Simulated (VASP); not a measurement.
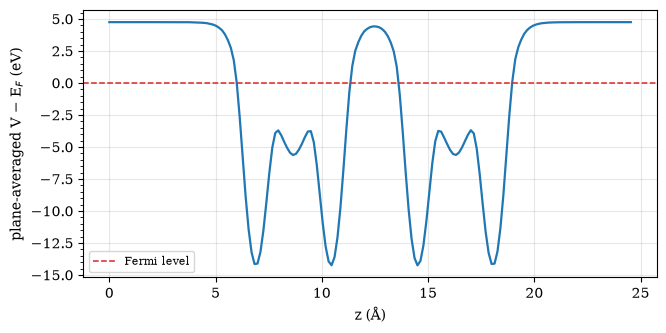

*HfTe₂ (slab). Plane average of the electrostatic potential energy of an electron across the slab.*

Method: Kohn-Sham DFT of a periodic cell, PBE with D3(BJ), VASP PAW PBE potentials, recommended (VASP 6.6.1).

> How far above the Fermi level of the calculation is the vacuum level?

4.7 eV.

> How thick is the slab, and how wide the vacuum?

The outermost nuclei are 11.2 Å apart, in 6 atomic planes; the rest of the cell's height, 13.5 Å, is vacuum.

The PBE+D3(BJ) single point behind this (6 atoms in its input) took 4.6 min (wall time) on one MPI rank of Intel Xeon 6975P-C (Granite Rapids). The command was `mpirun -np 1 vasp_std > vasp.out`. The host was shared, so the time is rough.
